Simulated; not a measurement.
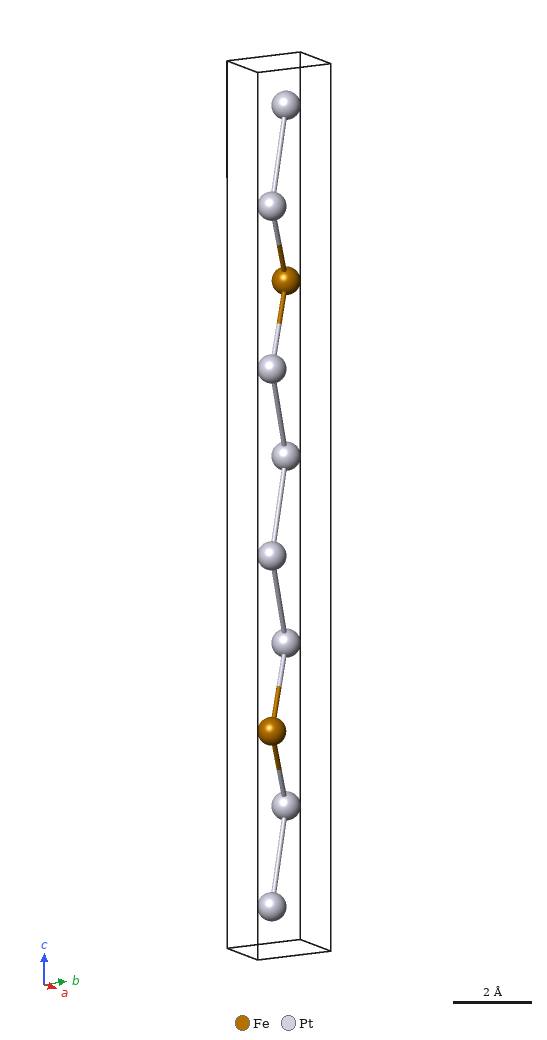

The crystal in a ball-and-stick representation, seen slightly off an axis. The lines enclose the conventional unit cell; boundary atoms appear with their images. Cell: a = 2.75 Å, b = 2.75 Å, c = 23.05 Å, α = 90.00°, β = 90.00°, γ = 120.00°.

Starting structure: a structure type filled with these elements by a generator (whether the compound takes this form wasn't checked). Earlier steps of the study may have refined or changed the cell and positions. It was run through an electronic-structure code as a DFT input.

Summary of the structure:

Chemical formula FePt4. The lattice is primitive hexagonal and the space group P6_3/mmc (No. 194). Atoms per cell: 10 (2 Fe, 8 Pt). Fe is coordinated by six Fe and six Pt in an anticuboctahedral arrangement (about 2.8 Å to Fe, 2.6 Å to Pt). Pt takes two kinds of site: 4f with twelve Pt in an anticuboctahedral arrangement at about 2.8 to 2.9 Å; 4f with nine Pt and three Fe in a distorted anticuboctahedral arrangement (about 2.8 to 2.9 Å to Pt, 2.6 Å to Fe). The bonds build a three-dimensional framework.

Computational set-up: DFT PBE, scalar-relativistic, plane waves, PAW, a kinetic-energy cutoff of 420 eV, Brillouin-zone sampling on an 18×18×2 mesh, Gaussian smearing of 0.1 eV, collinear spins.

Which atoms carry magnetic moments in this run, and how do they order?

The state reached is antiferromagnetic. Sizes: Fe 3.0 μB and Pt 0.3 μB; net moment 0.0 μB in the run's cell of 10 atoms.

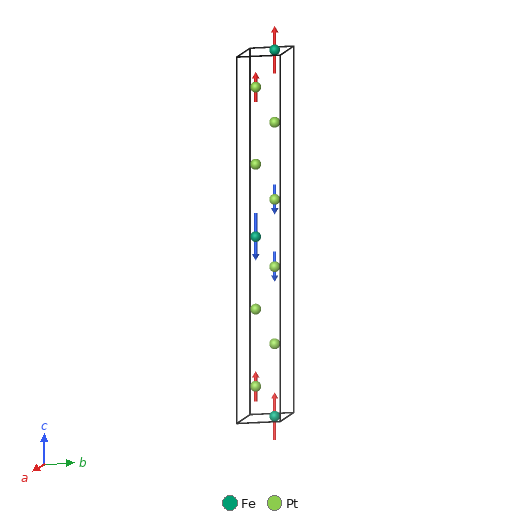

Site moments above 0.25 μB as arrows, small induced ones on non-metal atoms left out (red along the largest or up, blue against, purple across). The run's cell of 10 atoms is drawn, so axes and origin can differ from the first picture.

What is the electronic character?

No gap: in this calculation bands cross the Fermi level.

What net charge does each kind of atom have (Bader)?

Fe +0.60 e; Pt -0.27 to -0.03 e.

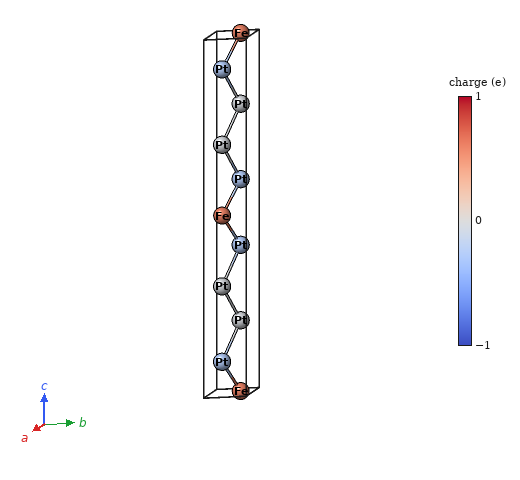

The atoms coloured by those charges. The run's cell of 10 atoms is drawn, so axes and origin can differ from the first picture.

Do the forces and the stress vanish for this geometry?

Yes. The largest force is 0.01 eV/Å. The pressure is 0.0 GPa, close to zero.

Cost: the run behind this (10 atoms in its input, 2 SCF iterations) took 7.1 min on 4 threads of Intel Xeon at 2.5 GHz (Skylake/Cascade Lake), with a peak memory of 2.2 GiB. The command was `dft run input.yaml --threads 4 --pin off --max-ram 8192MiB --backend cpu --events-out ev --progress --plain --runs-dir out`. The host was shared with other jobs. The program was a development build.
